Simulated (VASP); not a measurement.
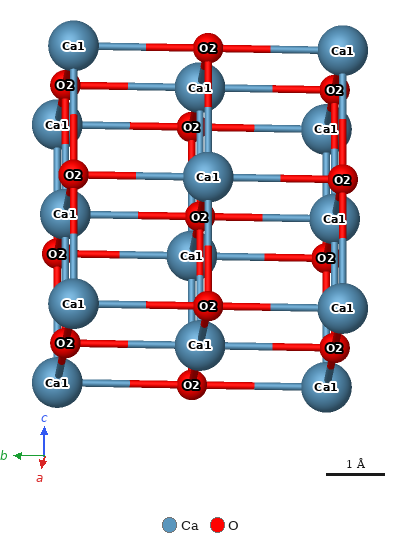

The structure as given in the input (ball-and-stick view of the cell 4 times as large as that of the calculation, set on its symmetry axes, seen at an oblique angle; atoms are numbered from 1 in the order of the input). An atom can appear more than once, as a periodic image. Near neighbours in the periodic cell (some may lie outside the picture): Ca has 6 O at 2.35 Å; O has 6 Ca at 2.35 Å.

**Band-structure calculation, with input and output: CaO**

- system: CaO (Fm-3m, 2 atoms in the cell)
- method: DFT, r2SCAN, plane waves, PAW (VASP 6.6.1)

The structure was built on a prototype by a generator. The geometry comes from this level: r2SCAN (a point of a series of strains). It belongs to a series of runs on one base structure; here: hydrostatic strain -2.0%.

### INCAR
```
ENCUT = 520.000000
SIGMA = 0.010000
EDIFF = 1.00e-07
ALGO = Normal
METAGGA = R2SCAN
PREC = Accurate
IBRION = -1
ISIF = 2
ISMEAR = 0
NBANDS = 15
NELM = 120
NSW = 0
LASPH = .TRUE.
LCHARG = .TRUE.
LELF = .TRUE.
LWAVE = .FALSE.
LREAL = .FALSE.
```

### KPOINTS
```
KPOINTS created by Atomic Simulation Environment
0
Gamma
10 10 10
0 0 0
```

### KPOINTS_OPT
```
special points
7
Reciprocal
0.0000000000 0.0000000000 0.0000000000 1
0.5000000000 0.0000000000 0.5000000000 1
0.6250000000 0.2500000000 0.6250000000 1
0.3750000000 0.3750000000 0.7500000000 1
0.5000000000 0.5000000000 0.5000000000 1
0.5000000000 0.2500000000 0.7500000000 1
0.0000000000 0.5000000000 0.5000000000 1
```

### POSCAR
```
Ca O
 1.0000000000000000
     0.0000000000000000    2.3495991112999999    2.3495991112999999
     2.3495991112999999    0.0000000000000000    2.3495991112999999
     2.3495991112999999    2.3495991112999999    0.0000000000000000
 Ca  O
   1   1
Cartesian
  0.0000000000000000  0.0000000000000000  0.0000000000000000
  2.3495991112999999  2.3495991112999999  2.3495991112999999
```

Run as:
```bash
mpirun -np 1 vasp_std
```

### OSZICAR
```
N       E                     dE             d eps       ncg     rms          rms(c)
DAV:   1     0.122576866755E+03    0.12258E+03   -0.85846E+03  1410   0.112E+03
DAV:   2    -0.197603438862E+02   -0.14234E+03   -0.13353E+03  1725   0.307E+02
DAV:   3    -0.251239942253E+02   -0.53637E+01   -0.53193E+01  1824   0.622E+01
DAV:   4    -0.252643628977E+02   -0.14037E+00   -0.14031E+00  1695   0.925E+00
DAV:   5    -0.252678938374E+02   -0.35309E-02   -0.35308E-02  1691   0.128E+00    0.772E+00
DAV:   6    -0.192841544873E+02    0.59837E+01   -0.34076E+00  1879   0.233E+01    0.256E+00
DAV:   7    -0.194010229015E+02   -0.11687E+00   -0.50714E-01  1466   0.524E+00    0.191E+00
DAV:   8    -0.194328770503E+02   -0.31854E-01   -0.16531E-01  1523   0.468E+00    0.131E+00
DAV:   9    -0.194005560948E+02    0.32321E-01   -0.79536E-02  1481   0.301E+00    0.141E-01
DAV:  10    -0.194000151311E+02    0.54096E-03   -0.40280E-03  1592   0.636E-01    0.756E-02
DAV:  11    -0.194001814324E+02   -0.16630E-03   -0.66967E-04  1634   0.236E-01    0.556E-02
DAV:  12    -0.194001052640E+02    0.76168E-04   -0.17107E-04  1732   0.120E-01    0.554E-03
DAV:  13    -0.194001069928E+02   -0.17289E-05   -0.10868E-05  1719   0.323E-02    0.568E-03
DAV:  14    -0.194001071164E+02   -0.12356E-06   -0.20721E-07  1740   0.392E-03    0.376E-03
DAV:  15    -0.194001067713E+02    0.34510E-06   -0.93130E-07  1515   0.817E-03    0.137E-03
DAV:  16    -0.194001067350E+02    0.36293E-07   -0.71051E-08   873   0.255E-03
   1 F= -.19400107E+02 E0= -.19400107E+02  d E =-.121340-147
       N       E                     dE             ncg
DAV:   1     0.776974179330E+03   -0.45763E+04      210
DAV:   2    -0.130997009579E+03   -0.90797E+03      252
DAV:   3    -0.163808057986E+03   -0.32811E+02      267
DAV:   4    -0.164721868335E+03   -0.91381E+00      278
DAV:   5    -0.164727257074E+03   -0.53887E-02      281
DAV:   6    -0.164727337239E+03   -0.80165E-04      255
DAV:   7    -0.164727338594E+03   -0.13552E-05      265
DAV:   8    -0.164727338628E+03   -0.33726E-07      169
```

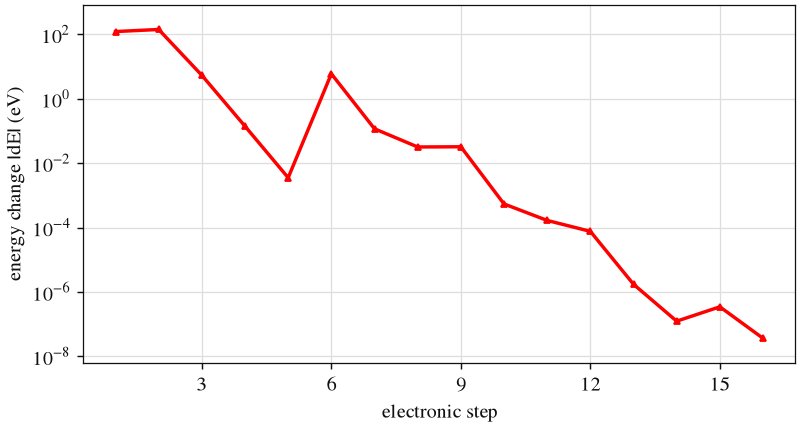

Convergence of the self-consistent field: energy change |dE| against the electronic step. It takes 16 electronic steps. The density is held fixed in the first few steps, and dE rises again when its update begins.

### Parts of OUTCAR
```
k-points           NKPTS =     47   k-points in BZ     NKDIM =     47   number of bands    NBANDS=     15

   NELECT =      16.0000    total number of electrons

   dimension x,y,z NGX =    28 NGY =   28 NGZ =   28
   dimension x,y,z NGXF=    56 NGYF=   56 NGZF=   56

  energy-cutoff  :      520.00
  volume of cell :       25.94
      direct lattice vectors                 reciprocal lattice vectors
     0.000000000  2.349599111  2.349599111    -0.212802260  0.212802260  0.212802260
     2.349599111  0.000000000  2.349599111     0.212802260 -0.212802260  0.212802260
     2.349599111  2.349599111  0.000000000     0.212802260  0.212802260 -0.212802260

 k-points in reciprocal lattice and weights: KPOINTS created by Atomic Simulation Env
   0.00000000  0.00000000  0.00000000       0.001
   0.10000000  0.00000000  0.00000000       0.008
   0.20000000  0.00000000  0.00000000       0.008
   0.30000000  0.00000000  0.00000000       0.008
   0.40000000  0.00000000  0.00000000       0.008
   0.50000000  0.00000000  0.00000000       0.004
   0.10000000  0.10000000  0.00000000       0.006
   0.20000000  0.10000000  0.00000000       0.024
   0.30000000  0.10000000  0.00000000       0.024
   0.40000000  0.10000000  0.00000000       0.024
   0.50000000  0.10000000  0.00000000       0.024
  -0.40000000  0.10000000  0.00000000       0.024
  -0.30000000  0.10000000  0.00000000       0.024
  -0.20000000  0.10000000  0.00000000       0.024
  -0.10000000  0.10000000  0.00000000       0.012
   0.20000000  0.20000000  0.00000000       0.006
   0.30000000  0.20000000  0.00000000       0.024
   0.40000000  0.20000000  0.00000000       0.024
   0.50000000  0.20000000  0.00000000       0.024
  -0.40000000  0.20000000  0.00000000       0.024
  -0.30000000  0.20000000  0.00000000       0.024
  -0.20000000  0.20000000  0.00000000       0.012
   0.30000000  0.30000000  0.00000000       0.006
   0.40000000  0.30000000  0.00000000       0.024
   0.50000000  0.30000000  0.00000000       0.024
  -0.40000000  0.30000000  0.00000000       0.024
  -0.30000000  0.30000000  0.00000000       0.012
   0.40000000  0.40000000  0.00000000       0.006
   0.50000000  0.40000000  0.00000000       0.024
  -0.40000000  0.40000000  0.00000000       0.012
   0.50000000  0.50000000  0.00000000       0.003
   0.30000000  0.20000000  0.10000000       0.024
   0.40000000  0.20000000  0.10000000       0.048
   0.50000000  0.20000000  0.10000000       0.048
  -0.40000000  0.20000000  0.10000000       0.024
   0.40000000  0.30000000  0.10000000       0.024
   0.50000000  0.30000000  0.10000000       0.048
  -0.40000000  0.30000000  0.10000000       0.048
  -0.30000000  0.30000000  0.10000000       0.048
  -0.20000000  0.30000000  0.10000000       0.024
   0.50000000  0.40000000  0.10000000       0.024
  -0.40000000  0.40000000  0.10000000       0.048
  -0.30000000  0.40000000  0.10000000       0.024
  -0.40000000  0.50000000  0.10000000       0.012
  -0.40000000  0.40000000  0.20000000       0.024
  -0.30000000  0.40000000  0.20000000       0.024
  -0.30000000  0.50000000  0.20000000       0.012

 E-fermi :   2.5919

 k-point     1 :       0.0000    0.0000    0.0000
  band No.  band energies     occupation
      1     -36.3688      2.00000
      2     -16.2054      2.00000
      3     -16.2054      2.00000
      4     -16.2054      2.00000
      5     -14.1950      2.00000
      6       2.4104      2.00000
      7       2.4104      2.00000
      8       2.4104      2.00000
      9       8.4338      0.00000
     10       9.4262      0.00000
     11       9.4262      0.00000
     12       9.4262      0.00000
     13      11.1432      0.00000
     14      11.1432      0.00000
     15      18.6307      0.00000

 k-point     2 :       0.1000    0.0000    0.0000
  band No.  band energies     occupation
      1     -36.3558      2.00000
      2     -16.4423      2.00000
      3     -16.2111      2.00000
      4     -16.2111      2.00000
      5     -13.9546      2.00000
      6       2.0506      2.00000
      7       2.2550      2.00000
      8       2.2550      2.00000
      9       8.8958      0.00000
     10       9.3933      0.00000
     11       9.6170      0.00000
     12       9.6170      0.00000
     13      11.4168      0.00000
     14      11.4168      0.00000
     15      19.0949      0.00000

 k-point     3 :       0.2000    0.0000    0.0000
  band No.  band energies     occupation
      1     -36.3216      2.00000
      2     -16.9148      2.00000
      3     -16.2261      2.00000
      4     -16.2261      2.00000
      5     -13.4727      2.00000
      6       1.2534      2.00000
      7       1.8822      2.00000
      8       1.8822      2.00000
      9       9.3901      0.00000
     10      10.0212      0.00000
     11      10.1453      0.00000
     12      10.1453      0.00000
     13      12.1258      0.00000
     14      12.1258      0.00000
     15      19.8652      0.00000

 k-point     4 :       0.3000    0.0000    0.0000
  band No.  band energies     occupation
      1     -36.2790      2.00000
      2     -17.3626      2.00000
      3     -16.2444      2.00000
      4     -16.2444      2.00000
      5     -13.0112      2.00000
      6       0.4343      2.00000
      7       1.4740      2.00000
      8       1.4740      2.00000
      9       9.6679      0.00000
     10      10.8758      0.00000
     11      10.8759      0.00000
     12      11.2130      0.00000
     13      13.0236      0.00000
     14      13.0236      0.00000
     15      19.6276      0.00000

 k-point     5 :       0.4000    0.0000    0.0000
  band No.  band energies     occupation
      1     -36.2441      2.00000
      2     -17.6680      2.00000
      3     -16.2591      2.00000
      4     -16.2591      2.00000
      5     -12.6927      2.00000
      6      -0.1493      2.00000
      7       1.1757      2.00000
      8       1.1757      2.00000
      9      10.1470      0.00000
     10      11.5524      0.00000
     11      11.5524      0.00000
     12      11.9935      0.00000
     13      13.8332      0.00000
     14      13.8332      0.00000
     15      18.8905      0.00000

 [... the levels of 41 k-points are left out ...]

 k-point    47 :      -0.3000    0.5000    0.2000
  band No.  band energies     occupation
      1     -36.1895      2.00000
      2     -16.8313      2.00000
      3     -16.7974      2.00000
      4     -16.6535      2.00000
      5     -13.4249      2.00000
      6       1.1071      2.00000
      7       1.2791      2.00000
      8       1.5109      2.00000
      9       8.6581      0.00000
     10      10.4701      0.00000
     11      11.9847      0.00000
     12      13.1222      0.00000
     13      13.5646      0.00000
     14      17.4873      0.00000
     15      18.2607      0.00000

  Total        1.5317901      1.5317901      1.5317901      0.0000000      0.0000000     -0.0000000
  in kB       94.6016100     94.6016100     94.6016100      0.0000000      0.0000000     -0.0000000
  external PRESSURE =      94.6016100 kB  Pullay stress =       0.0000000 kB

 POSITION                                       TOTAL-FORCE (eV/Angst)
 -----------------------------------------------------------------------------------
      0.00000      0.00000      0.00000        -0.000000     -0.000000     -0.000000
      2.34960      2.34960      2.34960         0.000000      0.000000      0.000000
 -----------------------------------------------------------------------------------
    total drift:                                0.000000      0.000000      0.000000

  FREE ENERGIE OF THE ION-ELECTRON SYSTEM (eV)
  ---------------------------------------------------
  free  energy   TOTEN  =       -19.4001067350 eV

  energy  without entropy=      -19.4001067350  energy(sigma->0) =      -19.40010674
```

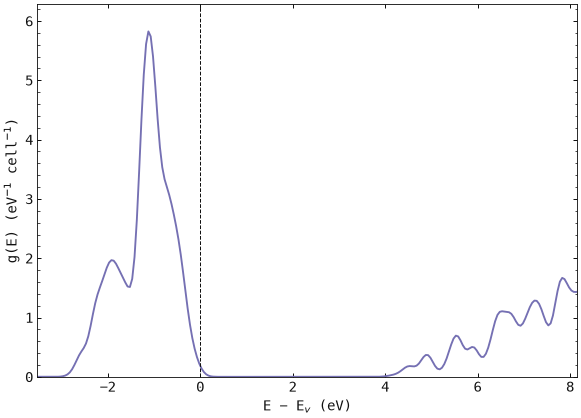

Density of states (the curve is built from the levels of the k mesh with Gaussians 0.3 eV wide, which also blur the band edges), with energies from the valence-band top. There is a gap of 4.16 eV on the k-point mesh. Small ripples come from the finite k-point mesh.

### Results in brief

```tsv
quantity	value
outcome	converged
space group (tolerance 0.01 Å)	Fm-3m (225)
electrons treated	16
free energy	−19.4001 eV
Fermi energy	2.592 eV
band gap	4.16 eV
pressure	9.46 GPa
largest force (length of the vector)	under 0.001 eV/Å
hardware	1 CPU thread, shared host
wall time	72 s
peak memory	0.19 GiB
```

### Notes

The cell is under a pressure of 9.5 GPa at this level, so it is not at its volume of zero pressure.

Hardware: one MPI rank of Intel Xeon Platinum 8488C. The machine was shared with other jobs.
